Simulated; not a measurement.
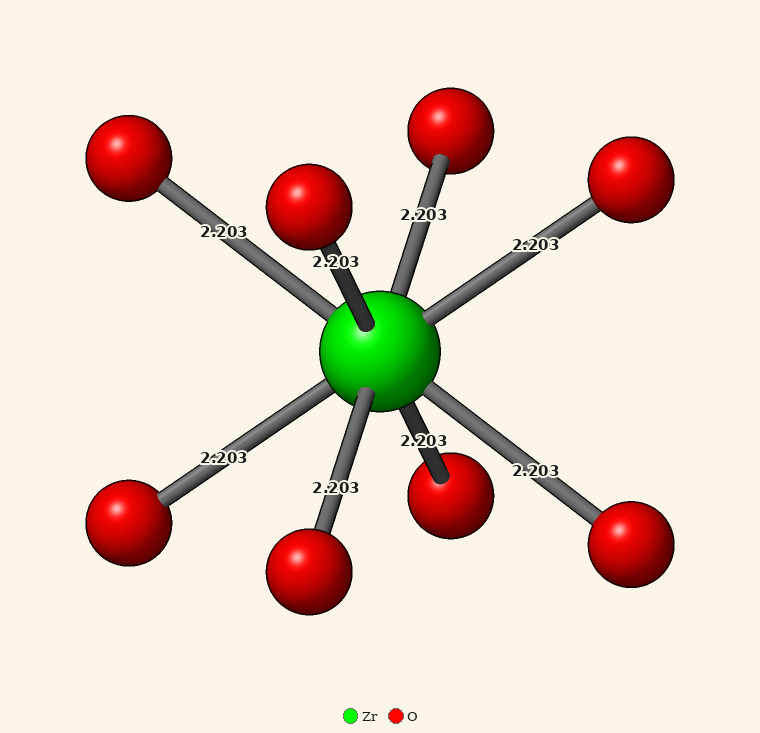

The surroundings of site Zr1 (at 0.500, 0.000, 0.000) in ZrO2 in space group Fm-3m, with bond lengths in Å.

Source of the atomic positions: coordinates from a relaxation with DFT PBE+D3(BJ), scalar-relativistic, plane waves, PAW; the starting structure was generated, so it need not be a known form of this composition.

```yaml
crystal:
  lattice:
    - [5.08775, 0.00000, 0.00000]
    - [0.00000, 5.08775, 0.00000]
    - [0.00000, 0.00000, 5.08775]
  atoms:
    - { symbol: Zr, position: [0.50000, 0.00000, 0.00000] }
    - { symbol: O, position: [0.25000, 0.25000, 0.75000] }
    - { symbol: O, position: [0.25000, 0.75000, 0.75000] }
    - { symbol: Zr, position: [0.50000, 0.50000, 0.50000] }
    - { symbol: O, position: [0.25000, 0.75000, 0.25000] }
    - { symbol: O, position: [0.25000, 0.25000, 0.25000] }
    - { symbol: Zr, position: [0.00000, 0.00000, 0.50000] }
    - { symbol: O, position: [0.75000, 0.25000, 0.25000] }
    - { symbol: O, position: [0.75000, 0.75000, 0.25000] }
    - { symbol: Zr, position: [0.00000, 0.50000, 0.00000] }
    - { symbol: O, position: [0.75000, 0.75000, 0.75000] }
    - { symbol: O, position: [0.75000, 0.25000, 0.75000] }
```

Bond valence s = exp((R0 − d)/b), R0 fitted to published crystal structures with b = 0.37 Å; R0 in Å: Zr4+–O 1.933.

Calculate the bond-valence sum of Zr1 from the bonds drawn.

Answer. 8 × 0.482 = 3.86 v.u., against a formal valence of 4: underbonded (bonds long for this ion) by 0.14.

And over the whole structure?

Answer.
```tsv
site	x, y, z	formal valence	bond-valence sum	difference
Zr1	0.500, 0.000, 0.000	+4	3.91	-0.09
O1	0.250, 0.250, 0.750	−2	1.95	-0.05
```

These sums include all anions within 5 Å. The global instability index (root mean square of the differences over all atoms) is 0.07 v.u.: little strain. Cells relaxed with PBE tend to have slightly long bonds, which would lower such sums; a cell held at other lengths needn't follow.

The PBE+D3(BJ) cell relaxation behind this (3 atoms in its input) took 2 s of wall time on one thread of Intel Xeon 6975P-C (Granite Rapids), with a peak memory of 0.37 GiB. Command: `dft run input.yaml --threads 1 --pin off --max-ram 2048MiB --backend cpu --events-out ev --progress --plain --runs-dir out`. The host was shared, and the program was a development build.
